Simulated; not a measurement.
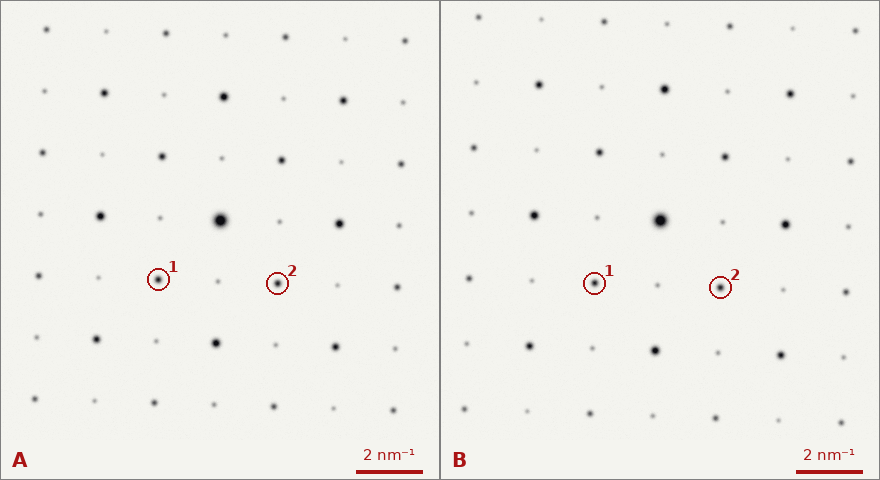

Kinematic electron diffraction patterns (200 kV, B = 0.5 Å², same scale) along [110] of the run's own cell, for the start and the end of one relaxation of CsAuCl3 with DFT, PAW plane waves, lda. k mesh 6×6×6. The start is a generated model structure, and the relaxation ends in the nearest stationary point of its symmetry, not necessarily the ground state. Spot 1 is -1 1 -1 and spot 2 is -1 1 1 in both.

Start structure:

```yaml
crystal:
  lattice:
    - [0.00000, 7.57558, 0.00000]
    - [7.57558, 0.00000, 0.00000]
    - [3.78779, 3.78779, -5.52015]
  atoms:
    - { symbol: Au, position: [0.00000, 0.00000, 0.00000] }
    - { symbol: Au, position: [0.50000, 0.50000, 0.00000] }
    - { symbol: Cl, position: [0.22200, 0.22200, 0.00000] }
    - { symbol: Cl, position: [0.22200, 0.77800, 0.00000] }
    - { symbol: Cl, position: [0.77800, 0.77800, 0.00000] }
    - { symbol: Cl, position: [0.77800, 0.22200, 0.00000] }
    - { symbol: Cl, position: [0.71220, 0.71220, 0.57560] }
    - { symbol: Cl, position: [0.28780, 0.28780, 0.42440] }
    - { symbol: Cs, position: [0.75000, 0.25000, 0.50000] }
    - { symbol: Cs, position: [0.25000, 0.75000, 0.50000] }
```

Question: Which pattern belongs to the start structure, and which to the relaxed one?

Answer: A is the start: its cell gives d(1) = 3.844 Å, d(2) = 3.844 Å and an angle of 88.3°. B is the relaxed structure, with d(1) = 3.639 Å (-5.3 %), d(2) = 3.639 Å (-5.3 %) and 87.8°.

Question: What did the relaxation do to the structure and the energy?

Answer: The volume changed by -15.5 % to 26.76 Å³ an atom; with the mean shift removed, the atoms moved by up to 0.09 Å relative to the cell; the space group stayed I4/mmm (No. 139); the free energy fell by 59 meV an atom. Relaxed cell: a = 7.140 Å, b = 7.140 Å, c = 7.284 Å, α = 60.65°, β = 60.65°, γ = 90.00°.

Run time: the run behind this (10 atoms in its input) took 1.8 min (wall time) on 2 threads of Intel Xeon Platinum 8488C (Sapphire Rapids). Launch command: `dft run input.yaml --threads 2 --pin off --max-ram 3584MiB --backend cpu --events-out ev --progress --plain --runs-dir out`. The host was shared with other jobs. The program was a development build.
